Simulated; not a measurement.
Al₂Ga₂As₃

Input

```
crystal:
  lattice:
    - [-4.137567, 2.388618, -6.300128]
    - [3.865803, 2.383428, -6.135517]
    - [-0.131387, -4.539917, -6.13574]
  atoms:
    - { symbol: Al, position: [0.4991099954, 0.9798512417, 0.4824435749] }
    - { symbol: Al, position: [0.0434401356, 0.4819398301, 0.4844606082] }
    - { symbol: Al, position: [0.4991108811, 0.479951742, 0.9824639754] }
    - { symbol: Al, position: [0.0434533994, 0.981928552, 0.9845246546] }
    - { symbol: Ga, position: [0.9362423416, 0.511693863, 0.0142214757] }
    - { symbol: Ga, position: [0.4814719377, 0.0467700692, 0.0494405718] }
    - { symbol: Ga, position: [0.9361739055, 0.0117277449, 0.5142750734] }
    - { symbol: Ga, position: [0.4814019667, 0.5468020764, 0.5493467723] }
    - { symbol: As, position: [0.8722197028, 0.3756426464, 0.3781455605] }
    - { symbol: As, position: [0.8722630667, 0.8756162058, 0.878169899] }
    - { symbol: As, position: [0.8795047179, 0.3528294161, 0.855385703] }
    - { symbol: As, position: [0.4085373133, 0.8685098058, 0.8709798423] }
    - { symbol: As, position: [0.8794941592, 0.8528514057, 0.355406378] }
    - { symbol: As, position: [0.4085185513, 0.3683962109, 0.3710030029] }
basis:
  ecutwfc: 500
kpoints:
  mp_grid: { grid: [5, 5, 5] }
hamiltonian:
  xc: r2scan
scf:
  occupations: { method: gaussian, width: 0.02 }
  n_extra_bands: 8
output:
  forces: true
  stress: true
  eigenvalues: true
  populations: true
  dos:
    method: { smearing: { sigma: 0.1, scheme: gaussian } }
    projected: true
    de: 0.02
  write_density: true
  write_potential: true
  elf: true
  volumetric_format: npy
```

Launched as:

```sh
dft run input.yaml --threads 4 --pin off --max-ram 9216MiB --backend cpu --events-out ev --progress --plain --runs-dir out
```

Space group Pm (the run itself found P1); a generated structure, not necessarily the stable one.

These are results of DFT r2SCAN, scalar-relativistic, plane waves, PAW, not measurements.

Q: What can the converged valence pseudo-density and electron localisation function tell about the bonding?

A: Al–As (2.41 Å): the density is about 0.52 e/Å³ at the midpoint; the ELF peaks at about 0.90 between the atoms.
Ga–As (2.63 Å): ρ is about 0.36 e/Å³ halfway; the ELF peaks at about 0.75 between the atoms.
Ga–As (2.68 Å): the density is about 0.33 e/Å³ at the midpoint; the ELF is about 0.65 at the midpoint.

Q: Metal or insulator at this level of theory?

A: It is metallic or semimetallic at this level of theory: no gap opens.

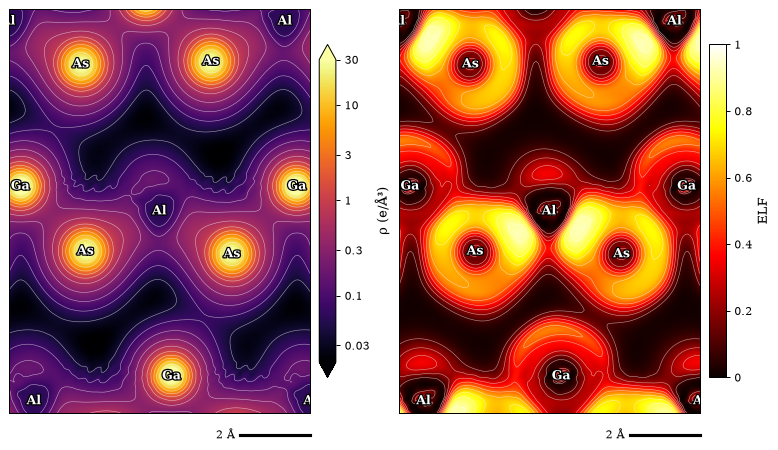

Computed valence pseudo-density and electron localisation function on the (011̄) plane of the calculation cell, in this order. 

Core electrons are frozen (PAW), and the valence fields are smoothed inside the atomic spheres.

Cost: the r2SCAN single point behind this (14 atoms in its input) took 44 s on 4 threads of AMD EPYC 9R45 (Zen 5), with a peak memory of 2.8 GiB. The host was shared, so the time is rough. The program was a development build.
